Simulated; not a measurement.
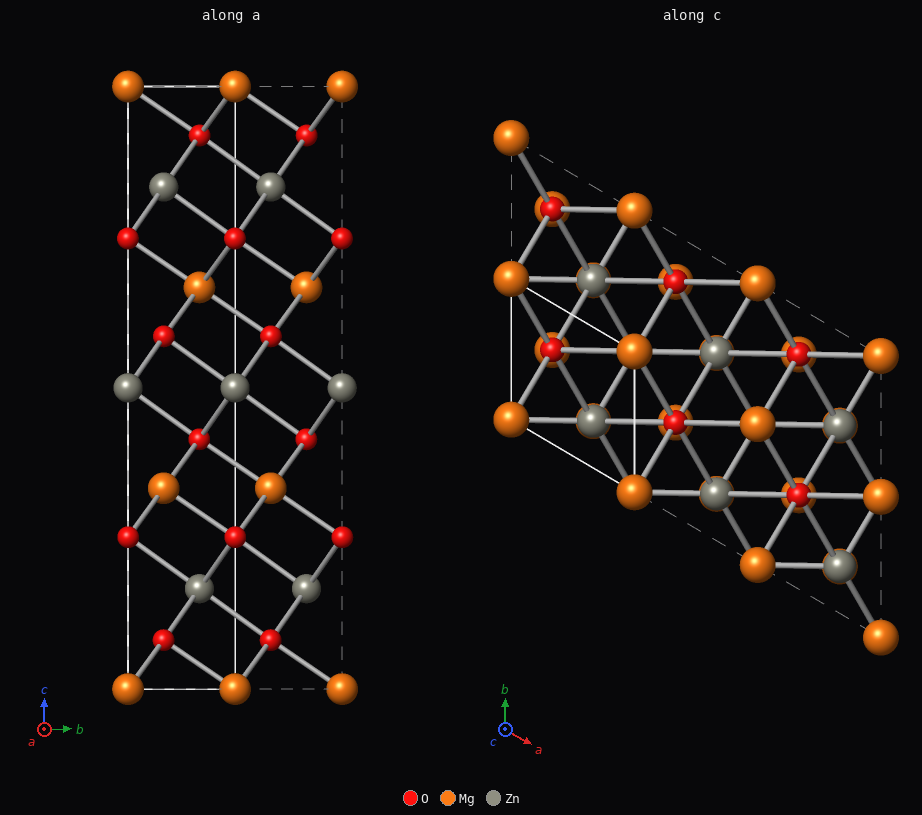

A ball-and-stick rendering, viewed along the a axis and along the c axis. Shown are 3×2×1 repeats of the drawn cell (a repeat of the simulation cell), one of them outlined in solid lines.

MgZnO2, a = 3.06 Å, b = 3.02 Å, c = 14.62 Å, α = 90.00°, β = 90.00°, γ = 120.52°.

Setup: DFT, r2SCAN, plane waves, PAW; a kinetic-energy cutoff of 500 eV, k-points about 0.25 Å⁻¹ apart, no spin polarisation.

Question: Classify it as metallic or gapped, with the value.

Answer: An insulator at this level, with a gap of 3.21 eV, indirect; the smallest direct gap is 3.54 eV.

Question: What is the computed pressure?

Answer: The computed pressure is -3.6 GPa (stretched: it would shrink). The stress isn't hydrostatic: its largest component is 6.5 GPa in size.

Origin of the cell: a structure type filled with these elements by a generator (whether the compound takes this form wasn't checked). The cell was then strained or its atoms displaced on purpose. An electronic-structure calculation with the program was run on it.

Cost: the r2SCAN single point behind this (4 atoms in its input) took 10 s on 4 threads (processor not recorded). Launch command: `dft run input.yaml --threads 4 --pin off --max-ram 3686MiB --backend cpu --events-out ev --progress --plain --runs-dir out`. The program was a development build.
